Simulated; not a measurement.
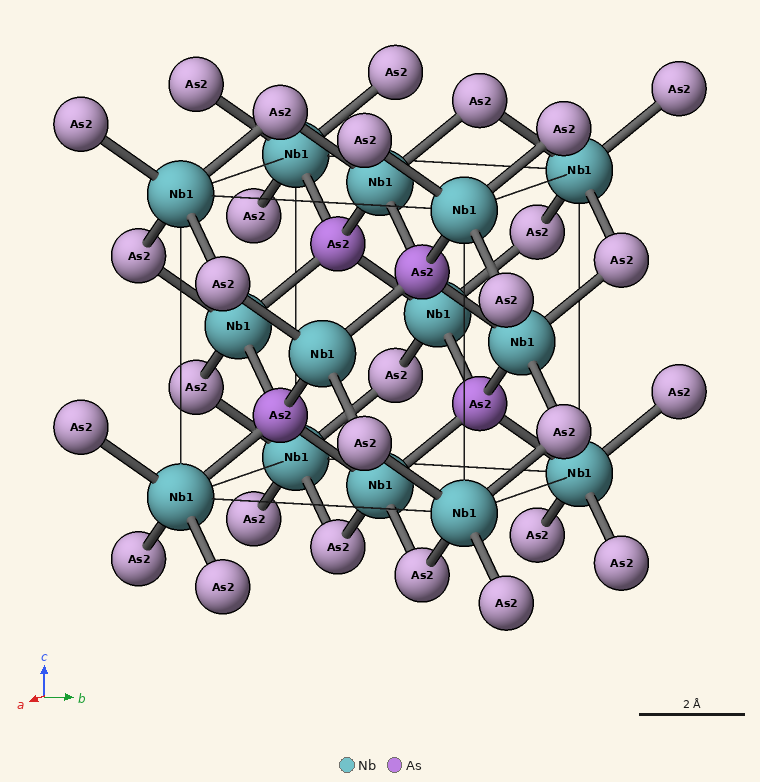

Fig. 1: The starting structure (ball-and-stick view of the cell 4 times as large as that of the calculation, set on its symmetry axes, seen slightly off an axis; neighbours outside the cell are drawn fainter; atoms are numbered from 1 in the order of the input). An atom can appear more than once, as a periodic image. Near neighbours in the periodic cell (some may lie outside the picture): Nb has 4 As at 2.53 Å; As has 4 Nb at 2.53 Å.

# Run report: NbAs, geometry relaxation (part 1 of 2)

System: NbAs (2 atoms in the cell).
Method: DFT r2SCAN, scalar-relativistic, plane waves, PAW, spin-polarised.

The structure was built on a prototype by a generator; it need not be a known phase. Figures and captions count atoms from 1; the log counts them from 0 in places.

### Log
```
Engine: dft, aarch64-unknown-linux-gnu
Pseudopotentials: kind: paw
Pseudopotential: Nb, paw, valence charge 13, recommended cutoff 500 eV (meta_gga), Nb.paw
Pseudopotential: As, paw, valence charge 15, recommended cutoff 500 eV (meta_gga), As.paw
Functional definition: r2SCAN
  parameter k0 = 0.174
  parameter k1 = 0.065
  parameter a1 = 4.9479
  exchange = r2scan_x(k0 = k0, k1 = k1, a1 = a1)
  correlation = r2scan_c
Crystal: 2 atoms, lattice volume = 49.765 Å³
Basis set: ecut = 500 eV, 1243 PW (Γ), exchange–correlation on 128×128×128 points (64 copies of the dense FFT grid, shifted against one another)
Bands: 19, of which v1, the nominal top of the filled ones, is band 14 counted from 1 (13 counted from 0)
Symmetry: 24 space group operations
Space group: F-43m (ITA 216), of the structure as read, at distance tolerance 3.7e-5 Å
Magnetic group: BNS 216.74 (UNI 1576), of the structure as read, at distance tolerance 3.7e-5 Å
k-points: 72 of 1728 (time reversal used)
Non-local potential: Nb, projectors of the file, l = 0: 3, l = 1: 2, l = 2: 2, l = 3: 1
Non-local potential: As, projectors of the file, l = 0: 2, l = 1: 2, l = 2: 3, l = 3: 1
PAW form: soft (Blöchl's): semilocal exchange-correlation on the pseudo side does not see the compensation charge
PAW frozen core: Nb, regenerated for the run's functional (the file was generated under x = pbe(κ = 0.804, μ = 0.2195149727645171), c = pbe(β = 0.06672455060314922))
PAW frozen core: As, regenerated for the run's functional (the file was generated under x = pbe(κ = 0.804, μ = 0.2195149727645171), c = pbe(β = 0.06672455060314922))
PAW one-centre angular grid: Nb, 590 points (default); XC on 160 Gauss nodes
PAW one-centre angular grid: As, 590 points (default); XC on 160 Gauss nodes
Initial density: superposition of atomic densities (chi_scale 0.1, normalization cell)
Starting moments: Σ|m| = 0.96 μB on 1 of 2 sites
Initial wavefunctions: pseudopotential atomic-orbital guess
Functional: x = r2scan, c = r2scan; τ floored in thin density (d = 2e-4 eV/Å³)
SCF iter   1: F=—  HF=-9428.316883 eV  |F-HF|=—  |Δ(HF+E_count)|=         —  Δρ=3.19e-2 (↑3.19e-2 ↓3.08e-2)  dr2=3.46e0  dr2_τ=2.87e-2  dr2_m=8.69e-3  M=0.816 μB ∫|m|=0.867 μB  β_m=1.00  ethr=3.10e-3  ⟨swp⟩=5.9  Hψ=12622  notcnv=0
Mixer restart at iter 1: flushing history
preconditioner: auto → Kerker (q_TF=auto, 2.479 Å⁻¹)  [metal: Δε(μ)=0.011 eV  Ē_g=7.898 eV  σ=0.100 eV  W_gap=0.06  n_scr=14 (ndim 8)  ℏωp=16.6 eV  f_vac=0.000  D(μ)=2.86/eV (n_scr^D=26)]
spin=Collinear: Kerker preconditioning applied to the charge; magnetization (m = ρ↑ − ρ↓) channel mixes plain (no charge-response kernel on spin).
SCF iter   2: F=—  HF=-9428.182429 eV  |F-HF|=—  |Δ(HF+E_count)|=   1.34e-1  Δρ=2.36e-2 (↑2.18e-2 ↓2.36e-2)  dr2=1.77e0  dr2_τ=5.22e-3  dr2_m=1.46e-3  M=0.819 μB ∫|m|=0.894 μB  β_m=0.56  ethr=3.10e-3  ⟨swp⟩=2.5  Hψ=5009  notcnv=0  defer=65  κ⁻¹=1.0e0(r=1)
SCF iter   3: F=—  HF=-9427.802319 eV  |F-HF|=—  |Δ(HF+E_count)|=   3.80e-1  Δρ=8.42e-3 (↑8.42e-3 ↓8.06e-3)  dr2=8.33e-2  dr2_τ=1.54e-3  dr2_m=7.30e-3  M=0.861 μB ∫|m|=0.975 μB  β_m=1.00  ethr=3.10e-3  ⟨swp⟩=3.1  Hψ=5064  notcnv=0  defer=65  κ⁻¹=3.2e-2(r=2)
SCF iter   4: F=—  HF=-9427.835036 eV  |F-HF|=—  |Δ(HF+E_count)|=         —  Δρ=8.47e-3 (↑8.47e-3 ↓6.40e-3)  dr2=4.20e-2  dr2_τ=2.37e-3  dr2_m=1.27e-2  M=1.121 μB ∫|m|=1.227 μB  β_m=1.00  ethr=2.97e-4  ⟨swp⟩=2.6  Hψ=5539  notcnv=0  defer=62
Mixer restart at iter 4: flushing history
SCF iter   5: F=—  HF=-9427.885082 eV  |F-HF|=—  |Δ(HF+E_count)|=   5.00e-2  Δρ=6.33e-3 (↑6.33e-3 ↓4.46e-3)  dr2=3.55e-2  dr2_τ=9.52e-4  dr2_m=4.78e-3  M=1.259 μB ∫|m|=1.393 μB  β_m=1.00  ethr=1.50e-4  ⟨swp⟩=1.5  Hψ=2931  notcnv=0  defer=62  κ⁻¹=1.0e0(r=1)
SCF iter   6: F=—  HF=-9427.922456 eV  |F-HF|=—  |Δ(HF+E_count)|=         —  Δρ=3.93e-3 (↑3.93e-3 ↓2.93e-3)  dr2=2.80e-2  dr2_τ=1.79e-4  dr2_m=6.21e-4  M=1.473 μB ∫|m|=1.663 μB  β_m=1.00  ethr=1.27e-4  ⟨swp⟩=2.0  Hψ=4303  notcnv=0  defer=62
Mixer restart at iter 6: flushing history
SCF iter   7: F=—  HF=-9427.920179 eV  |F-HF|=—  |Δ(HF+E_count)|=   2.28e-3  Δρ=3.05e-3 (↑3.05e-3 ↓2.54e-3)  dr2=2.14e-2  dr2_τ=9.95e-5  dr2_m=1.43e-4  M=1.499 μB ∫|m|=1.699 μB  β_m=1.00  ethr=9.99e-5  ⟨swp⟩=1.0  Hψ=2912  notcnv=0  defer=62  κ⁻¹=1.0e0(r=1)
SCF iter   8: F=—  HF=-9427.914647 eV  |F-HF|=—  |Δ(HF+E_count)|=   5.53e-3  Δρ=2.35e-3 (↑2.03e-3 ↓2.35e-3)  dr2=2.26e-3  dr2_τ=2.28e-4  dr2_m=1.70e-3  M=1.528 μB ∫|m|=1.741 μB  β_m=1.00  ethr=7.63e-5  ⟨swp⟩=2.0  Hψ=4806  notcnv=0  defer=67  κ⁻¹=3.1e-3(r=2)
SCF iter   9: F=—  HF=-9427.920733 eV  |F-HF|=—  |Δ(HF+E_count)|=   6.09e-3  Δρ=1.13e-3 (↑1.13e-3 ↓9.19e-4)  dr2=7.62e-4  dr2_τ=3.93e-5  dr2_m=2.91e-4  M=1.380 μB ∫|m|=1.550 μB  β_m=1.00  ethr=8.09e-6  ⟨swp⟩=2.0  Hψ=5102  notcnv=0  defer=67  κ⁻¹=6.2e-4(r=3)
SCF iter  10: F=—  HF=-9427.920061 eV  |F-HF|=—  |Δ(HF+E_count)|=   6.72e-4  Δρ=5.98e-4 (↑5.98e-4 ↓4.08e-4)  dr2=3.52e-4  dr2_τ=3.95e-6  dr2_m=2.14e-5  M=1.353 μB ∫|m|=1.518 μB  β_m=1.00  ethr=2.72e-6  ⟨swp⟩=2.0  Hψ=4175  notcnv=0  defer=67  κ⁻¹=3.6e-4(r=4)
SCF iter  11: F=—  HF=-9427.919554 eV  |F-HF|=—  |Δ(HF+E_count)|=   5.07e-4  Δρ=3.02e-4 (↑3.02e-4 ↓2.76e-4)  dr2=9.34e-5  dr2_τ=1.13e-6  dr2_m=6.68e-6  M=1.350 μB ∫|m|=1.514 μB  β_m=1.00  ethr=1.26e-6  ⟨swp⟩=2.0  Hψ=3370  notcnv=0  defer=67  κ⁻¹=3.5e-4(r=5)
SCF iter  12: F=—  HF=-9427.919508 eV  |F-HF|=—  |Δ(HF+E_count)|=   4.52e-5  Δρ=2.26e-4 (↑2.26e-4 ↓2.12e-4)  dr2=2.93e-5  dr2_τ=1.86e-6  dr2_m=1.55e-5  M=1.362 μB ∫|m|=1.527 μB  β_m=1.00  ethr=3.34e-7  ⟨swp⟩=3.0  Hψ=4880  notcnv=0  defer=67  κ⁻¹=1.4e-4(r=6)
SCF iter  13: F=—  HF=-9427.919589 eV  |F-HF|=—  |Δ(HF+E_count)|=   8.11e-5  Δρ=1.16e-4 (↑1.01e-4 ↓1.16e-4)  dr2=1.18e-5  dr2_τ=3.89e-7  dr2_m=2.49e-6  M=1.375 μB ∫|m|=1.544 μB  β_m=1.00  ethr=1.05e-7  ⟨swp⟩=2.0  Hψ=4775  notcnv=0  defer=67  κ⁻¹=4.7e-5(r=7)
SCF iter  14: F=—  HF=-9427.919610 eV  |F-HF|=—  |Δ(HF+E_count)|=   2.09e-5  Δρ=5.88e-5 (↑5.64e-5 ↓5.88e-5)  dr2=5.02e-6  dr2_τ=5.08e-8  dr2_m=8.91e-8  M=1.380 μB ∫|m|=1.550 μB  β_m=1.00  ethr=4.20e-8  ⟨swp⟩=2.5  Hψ=5082  notcnv=0  defer=67  κ⁻¹=1.1e-5(r=8)
SCF iter  15: F=—  HF=-9427.919610 eV  |F-HF|=—  |Δ(HF+E_count)|=   1.41e-7  Δρ=2.60e-5 (↑2.10e-5 ↓2.60e-5)  dr2=8.38e-7  dr2_τ=1.00e-8  dr2_m=3.05e-8  M=1.377 μB ∫|m|=1.547 μB  β_m=1.00  ethr=1.79e-8  ⟨swp⟩=2.0  Hψ=4703  notcnv=0  defer=67  κ⁻¹=2.9e-6(r=8)
SCF iter  16: F=—  HF=-9427.919611 eV  |F-HF|=—  |Δ(HF+E_count)|=   2.94e-7  Δρ=1.22e-5 (↑1.22e-5 ↓1.10e-5)  dr2=2.55e-7  dr2_τ=2.14e-9  dr2_m=2.07e-9  M=1.375 μB ∫|m|=1.545 μB  β_m=1.00  ethr=2.99e-9  ⟨swp⟩=2.0  Hψ=4623  notcnv=0  defer=67  κ⁻¹=2.8e-5(r=8)
SCF iter  17: F=—  HF=-9427.919611 eV  |F-HF|=—  |Δ(HF+E_count)|=   1.05e-7  Δρ=7.77e-6 (↑7.77e-6 ↓7.74e-6)  dr2=1.06e-7  dr2_τ=1.12e-9  dr2_m=1.93e-9  M=1.376 μB ∫|m|=1.545 μB  β_m=1.00  ethr=9.10e-10  ⟨swp⟩=2.0  Hψ=4619  notcnv=0  defer=67  κ⁻¹=5.8e-5(r=8)
SCF iter  18: F=—  HF=-9427.919611 eV  |F-HF|=—  |Δ(HF+E_count)|=   1.61e-7  Δρ=5.83e-6 (↑4.16e-6 ↓5.83e-6)  dr2=4.25e-8  dr2_τ=4.00e-10  dr2_m=1.90e-9  M=1.377 μB ∫|m|=1.546 μB  β_m=1.00  ethr=3.78e-10  ⟨swp⟩=2.5  Hψ=4996  notcnv=0  defer=67  κ⁻¹=2.5e-5(r=8)
SCF iter  19: F=-9427.919611 eV  HF=-9427.919611 eV  |F-HF|=4.78e-9  |Δ(HF+E_count)|=   3.71e-8  Δρ=2.59e-6 (↑2.59e-6 ↓2.08e-6)  dr2=1.02e-8  dr2_τ=1.46e-10  dr2_m=4.94e-10  M=1.377 μB ∫|m|=1.546 μB  ethr=1.52e-10  ⟨swp⟩=8.3  Hψ=16778  notcnv=0
SCF 1 converged in 19 iterations: F = -9427.919611 eV  dr2 = 1.02e-8
  greatest PAW one-centre occupation: 1.000 electrons in one spin orbital (limit 2), on the Nb atom at site 0 (counted from 0), in its partial waves of l = 0
relax step   1: F+E_penalty+E_count = -9427.91961102 eV  Δ(F+E_penalty+E_count) = +0.000e0 eV  max|allowed force component| = 2.105e-16 eV/Å  Δτ_max = 0.0000 Å  P = +0.465 GPa  Ω = 49.765 Å³  (19 SCF iters, dr2 threshold 1.00e-7 eV, accepted)
Crystal: 2 atoms, lattice volume = 50.140 Å³
Initial density: handed on by an earlier stage of this run
Starting moments: Σ|m| = 0.96 μB on 1 of 2 sites; this step starts from the density that it was given
Initial wavefunctions: those handed on with the density
iter 1 solved again at ethr=6.01e-7 eV; its pass at ethr=3.10e-3 eV (dr2=1.68e-4 eV) is discarded
SCF iter   1: F=—  HF=-9427.918588 eV  |F-HF|=—  |Δ(HF+E_count)|=         —  Δρ=7.91e-4 (↑7.91e-4 ↓4.57e-4)  dr2=1.42e-4  dr2_τ=1.76e-4  dr2_m=1.63e-4  M=1.402 μB ∫|m|=1.575 μB  β_m=1.00  ethr=6.01e-7  ⟨swp⟩=2.0  Hψ=14954  notcnv=0
preconditioner: auto → none  [metal: Δε(μ)=0.011 eV  Ē_g=7.485 eV  σ=0.100 eV  W_gap=0.06  n_scr=0 (ndim 8)  ℏωp=16.6 eV  f_vac=0.011  D(μ)=3.09/eV (n_scr^D=26)]
SCF iter   2: F=—  HF=-9427.919970 eV  |F-HF|=—  |Δ(HF+E_count)|=         —  Δρ=4.39e-4 (↑4.39e-4 ↓2.86e-4)  dr2=7.17e-5  dr2_τ=5.29e-6  dr2_m=3.88e-5  M=1.417 μB ∫|m|=1.592 μB  β_m=1.00  ethr=5.07e-7  ⟨swp⟩=2.3  Hψ=4831  notcnv=0
Mixer restart at iter 2: flushing history
SCF iter   3: F=—  HF=-9427.920079 eV  |F-HF|=—  |Δ(HF+E_count)|=   1.08e-4  Δρ=3.17e-4 (↑3.17e-4 ↓2.34e-4)  dr2=4.82e-5  dr2_τ=2.28e-6  dr2_m=1.56e-5  M=1.425 μB ∫|m|=1.603 μB  β_m=1.00  ethr=2.56e-7  ⟨swp⟩=2.0  Hψ=3501  notcnv=0  κ⁻¹=1.0e0(r=1)
SCF iter   4: F=—  HF=-9427.920034 eV  |F-HF|=—  |Δ(HF+E_count)|=   4.49e-5  Δρ=1.44e-4 (↑1.28e-4 ↓1.44e-4)  dr2=1.70e-5  dr2_τ=1.38e-7  dr2_m=1.28e-7  M=1.436 μB ∫|m|=1.617 μB  β_m=1.00  ethr=1.72e-7  ⟨swp⟩=2.3  Hψ=4746  notcnv=0  κ⁻¹=5.0e-2(r=2)
SCF iter   5: F=—  HF=-9427.919979 eV  |F-HF|=—  |Δ(HF+E_count)|=   5.43e-5  Δρ=7.87e-5 (↑7.87e-5 ↓7.85e-5)  dr2=1.41e-6  dr2_τ=2.29e-7  dr2_m=2.13e-6  M=1.432 μB ∫|m|=1.613 μB  β_m=1.00  ethr=6.05e-8  ⟨swp⟩=2.0  Hψ=3646  notcnv=0  κ⁻¹=5.6e-3(r=3)
SCF iter   6: F=—  HF=-9427.919989 eV  |F-HF|=—  |Δ(HF+E_count)|=   1.00e-5  Δρ=4.27e-5 (↑4.27e-5 ↓3.44e-5)  dr2=7.14e-7  dr2_τ=7.76e-8  dr2_m=5.13e-7  M=1.425 μB ∫|m|=1.604 μB  β_m=1.00  ethr=5.05e-9  ⟨swp⟩=2.9  Hψ=5098  notcnv=0  κ⁻¹=2.8e-3(r=4)
SCF iter   7: F=—  HF=-9427.919992 eV  |F-HF|=—  |Δ(HF+E_count)|=   2.50e-6  Δρ=1.56e-5 (↑1.56e-5 ↓1.55e-5)  dr2=3.67e-7  dr2_τ=7.37e-9  dr2_m=2.87e-9  M=1.422 μB ∫|m|=1.600 μB  β_m=1.00  ethr=2.55e-9  ⟨swp⟩=2.5  Hψ=4878  notcnv=0  κ⁻¹=1.5e-3(r=5)
SCF iter   8: F=—  HF=-9427.919996 eV  |F-HF|=—  |Δ(HF+E_count)|=   4.30e-6  Δρ=1.17e-5 (↑1.17e-5 ↓6.97e-6)  dr2=9.99e-8  dr2_τ=3.15e-9  dr2_m=2.43e-8  M=1.423 μB ∫|m|=1.600 μB  β_m=1.00  ethr=1.31e-9  ⟨swp⟩=2.5  Hψ=4925  notcnv=0  κ⁻¹=2.4e-4(r=6)
SCF iter   9: F=—  HF=-9427.919997 eV  |F-HF|=—  |Δ(HF+E_count)|=   9.07e-7  Δρ=4.20e-6 (↑4.20e-6 ↓3.60e-6)  dr2=2.11e-8  dr2_τ=2.74e-10  dr2_m=4.76e-10  M=1.422 μB ∫|m|=1.600 μB  β_m=1.00  ethr=3.57e-10  ⟨swp⟩=2.2  Hψ=4380  notcnv=0  κ⁻¹=5.7e-5(r=7)
SCF iter  10: F=—  HF=-9427.919998 eV  |F-HF|=—  |Δ(HF+E_count)|=   3.50e-7  Δρ=2.02e-6 (↑2.02e-6 ↓1.30e-6)  dr2=3.21e-9  dr2_τ=7.00e-11  dr2_m=4.81e-10  M=1.421 μB ∫|m|=1.599 μB  β_m=1.00  ethr=7.54e-11  ⟨swp⟩=2.7  Hψ=4941  notcnv=0  κ⁻¹=1.6e-5(r=8)
SCF iter  11: F=—  HF=-9427.919998 eV  |F-HF|=—  |Δ(HF+E_count)|=   1.04e-7  Δρ=4.64e-6 (↑4.64e-6 ↓1.23e-6)  dr2=2.54e-8  dr2_τ=5.10e-10  dr2_m=2.49e-9  M=1.421 μB ∫|m|=1.598 μB  β_m=1.00  ethr=1.15e-11  ⟨swp⟩=5.0  Hψ=14595  notcnv=0  κ⁻¹=2.8e-6(r=8)
SCF iter  12: F=-9427.919998 eV  HF=-9427.919998 eV  |F-HF|=6.03e-9  |Δ(HF+E_count)|=  5.28e-11  Δρ=2.29e-6 (↑2.29e-6 ↓8.16e-7)  dr2=8.08e-9  dr2_τ=1.18e-10  dr2_m=4.62e-10  M=1.421 μB ∫|m|=1.598 μB  ethr=1.15e-11  ⟨swp⟩=7.2  Hψ=12861  notcnv=0
SCF 2 converged in 12 iterations: F = -9427.919998 eV  dr2 = 8.08e-9
relax step   2: F+E_penalty+E_count = -9427.91999762 eV  Δ(F+E_penalty+E_count) = -3.866e-4 eV  max|allowed force component| = 1.619e-16 eV/Å  Δτ_max = 0.0000 Å  P = -0.051 GPa  Ω = 50.140 Å³  energy of the carried Pulay correction = -8.679e-5 eV  (12 SCF iters, dr2 threshold 2.00e-7 eV, accepted)
Crystal: 2 atoms, lattice volume = 50.103 Å³
iter 1 solved again at ethr=6.20e-9 eV; its pass at ethr=3.10e-3 eV (dr2=1.74e-6 eV) is discarded
SCF iter   1: F=—  HF=-9427.919999 eV  |F-HF|=—  |Δ(HF+E_count)|=         —  Δρ=8.14e-5 (↑8.14e-5 ↓4.77e-5)  dr2=1.48e-6  dr2_τ=1.72e-6  dr2_m=1.74e-6  M=1.418 μB ∫|m|=1.595 μB  β_m=1.00  ethr=6.20e-9  ⟨swp⟩=2.0  Hψ=14679  notcnv=0
preconditioner: auto → none  [metal: Δε(μ)=0.013 eV  Ē_g=7.505 eV  σ=0.100 eV  W_gap=0.07  n_scr=0 (ndim 8)  ℏωp=16.6 eV  f_vac=0.010  D(μ)=3.09/eV (n_scr^D=26)]
SCF iter   2: F=—  HF=-9427.920012 eV  |F-HF|=—  |Δ(HF+E_count)|=   1.38e-5  Δρ=4.62e-5 (↑4.62e-5 ↓3.08e-5)  dr2=7.75e-7  dr2_τ=5.90e-8  dr2_m=4.38e-7  M=1.417 μB ∫|m|=1.594 μB  β_m=1.00  ethr=5.28e-9  ⟨swp⟩=2.3  Hψ=4824  notcnv=0  κ⁻¹=1.0e0(r=1)
SCF iter   3: F=—  HF=-9427.920014 eV  |F-HF|=—  |Δ(HF+E_count)|=   1.33e-6  Δρ=3.03e-5 (↑3.03e-5 ↓2.37e-5)  dr2=5.00e-7  dr2_τ=1.92e-8  dr2_m=1.24e-7  M=1.416 μB ∫|m|=1.592 μB  β_m=1.00  ethr=2.77e-9  ⟨swp⟩=2.0  Hψ=3690  notcnv=0  κ⁻¹=7.5e-2(r=2)
SCF iter   4: F=—  HF=-9427.920013 eV  |F-HF|=—  |Δ(HF+E_count)|=   8.12e-7  Δρ=1.49e-5 (↑1.36e-5 ↓1.49e-5)  dr2=1.86e-7  dr2_τ=1.49e-9  dr2_m=2.27e-9  M=1.415 μB ∫|m|=1.591 μB  β_m=1.00  ethr=1.79e-9  ⟨swp⟩=2.4  Hψ=4829  notcnv=0  κ⁻¹=1.8e-2(r=3)
SCF iter   5: F=—  HF=-9427.920012 eV  |F-HF|=—  |Δ(HF+E_count)|=   5.90e-7  Δρ=8.48e-6 (↑8.26e-6 ↓8.48e-6)  dr2=1.69e-8  dr2_τ=2.63e-9  dr2_m=2.37e-8  M=1.415 μB ∫|m|=1.591 μB  β_m=1.00  ethr=6.65e-10  ⟨swp⟩=1.8  Hψ=3533  notcnv=0  κ⁻¹=1.8e-3(r=4)
SCF iter   6: F=—  HF=-9427.920012 eV  |F-HF|=—  |Δ(HF+E_count)|=   1.18e-7  Δρ=3.41e-6 (↑3.41e-6 ↓3.06e-6)  dr2=7.62e-9  dr2_τ=4.80e-10  dr2_m=3.17e-9  M=1.416 μB ∫|m|=1.592 μB  β_m=1.00  ethr=6.03e-11  ⟨swp⟩=2.9  Hψ=5163  notcnv=0  κ⁻¹=4.9e-4(r=5)
SCF iter   7: F=—  HF=-9427.920012 eV  |F-HF|=—  |Δ(HF+E_count)|=   2.02e-8  Δρ=1.31e-6 (↑1.26e-6 ↓1.31e-6)  dr2=2.58e-9  dr2_τ=4.80e-11  dr2_m=3.70e-11  M=1.416 μB ∫|m|=1.593 μB  β_m=1.00  ethr=2.72e-11  ⟨swp⟩=2.0  Hψ=4344  notcnv=0  κ⁻¹=2.0e-4(r=6)
SCF iter   8: F=—  HF=-9427.920013 eV  |F-HF|=—  |Δ(HF+E_count)|=   2.28e-8  Δρ=5.59e-7 (↑5.50e-7 ↓5.59e-7)  dr2=4.10e-10  dr2_τ=5.29e-12  dr2_m=2.79e-11  M=1.416 μB ∫|m|=1.593 μB  β_m=1.00  ethr=9.20e-12  ⟨swp⟩=2.5  Hψ=5117  notcnv=0  κ⁻¹=3.1e-5(r=7)
SCF iter   9: F=-9427.920013 eV  HF=-9427.920013 eV  |F-HF|=1.76e-9  |Δ(HF+E_count)|=   6.87e-9  Δρ=1.47e-6 (↑1.47e-6 ↓5.18e-7)  dr2=2.63e-9  dr2_τ=5.10e-11  dr2_m=2.33e-10  M=1.416 μB ∫|m|=1.593 μB  ethr=1.46e-12  ⟨swp⟩=4.5  Hψ=13091  notcnv=0
SCF 3 converged in 9 iterations: F = -9427.920013 eV  dr2 = 2.63e-9
relax step   3: F+E_penalty+E_count = -9427.92001251 eV  Δ(F+E_penalty+E_count) = -1.489e-5 eV  max|allowed force component| = 1.947e-16 eV/Å  Δτ_max = 0.0000 Å  P = -0.003 GPa  Ω = 50.103 Å³  energy of the carried Pulay correction = -7.822e-5 eV  (9 SCF iters, dr2 threshold 6.45e-9 eV, accepted)
Initial wavefunctions: pseudopotential atomic-orbital guess (no wavefunctions were taken with the density)
iter 1 solved again at ethr=9.24e-8 eV; its pass at ethr=3.10e-3 eV (dr2=2.59e-5 eV) is discarded
```

Timing: a run of the r2SCAN cell relaxation behind this (2 atoms in its input) took 3.4 min of wall time on one thread of Intel Xeon Platinum 8375C (Ice Lake), with a peak memory of 0.71 GiB. Launch command: `dft run input.yaml --threads 1 --pin off --max-ram 2560MiB --backend cpu --events-out ev --progress --plain --runs-dir out`. The host was shared with other jobs. The program was a development build.
